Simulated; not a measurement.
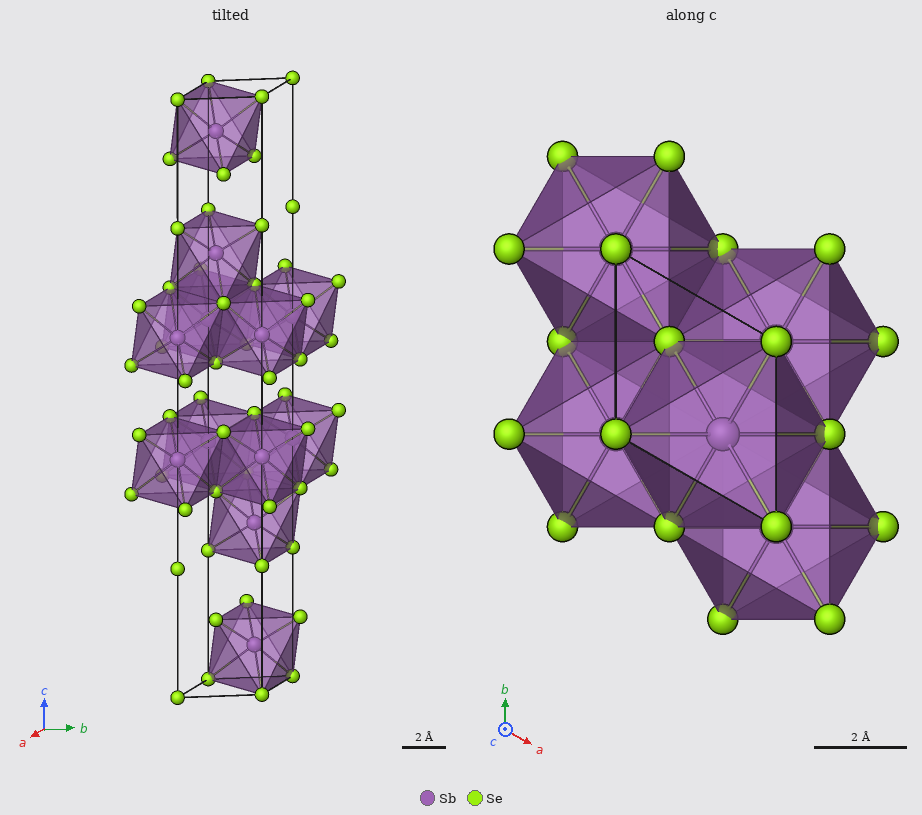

This polyhedral model is shown slightly off an axis and along the c axis. The lines enclose the conventional unit cell; boundary atoms appear with their images. Some neighbours outside the box are added.

Sb₂Se₃, space group R-3m (No. 166), a = 4.026 Å, b = 4.026 Å, c = 28.991 Å, α = 90.00°, β = 90.00°, γ = 120.00°. It goes back to a structure type filled with these elements by a generator (whether the compound takes this form wasn't checked). Earlier steps of the study may have refined or changed the cell and positions. It went into a calculation with the program.

This one geometry was computed with an electronic-structure code (DFT, plane waves, PAW) at five levels of theory: LDA, PBE0, r2SCAN, PBE with spin-orbit coupling and HSE06.

### Which level gives the highest pressure at this volume, and what does that say about its equilibrium volume?

Highest: PBE with spin-orbit coupling (2.2 GPa), which points to the largest equilibrium volume. Lowest, with the smallest volume: LDA (-2.1 GPa). Levels within 0.5 GPa of each other can't be told apart.

### How does the band gap change with the level of theory?

LDA: a gap of 0.08 eV, direct; PBE with spin-orbit coupling: a gap of 0.10 eV, direct; r2SCAN: a gap of 0.17 eV, direct; HSE06: a gap of 0.30 eV, direct; PBE0: a gap of 0.78 eV, direct.

### Collect the results in a table.

| level | cutoff (eV) | k-mesh of the run's cell | gap (eV) | pressure (GPa) |
| --- | --- | --- | --- | --- |
| LDA | 420 | 8×8×8 | 0.08 | -2.1 |
| PBE0 | 420 | 4×4×4 | 0.78 | -0.1 |
| r2SCAN | 500 | 8×8×8 | 0.17 | 1.0 |
| PBE with spin-orbit coupling | 420 | 8×8×8 | 0.10 | 2.2 |
| HSE06 | 420 | 4×4×4 | 0.30 | -0.1 |

Gaps are taken on the k-mesh, the band path or extra points of each run.

Run times: 5 timed runs behind this (inputs of 5 atoms) needed 5.5 to 63 s of wall time each (median 22 s), on 2 threads of AMD EPYC 7R13 (Zen 3), plus one NVIDIA H100 GPU for 3 of the runs. Of these: LDA single point, 8.3 s on 2 threads; r2SCAN single point, 22 s on 2 threads; HSE06 single point, 41 s on one NVIDIA H100 GPU, with 2 threads; PBE0 single point, 63 s on one NVIDIA H100 GPU, with 2 threads. Each time covers all that its run computed. The hosts were shared, and the program was a development build.
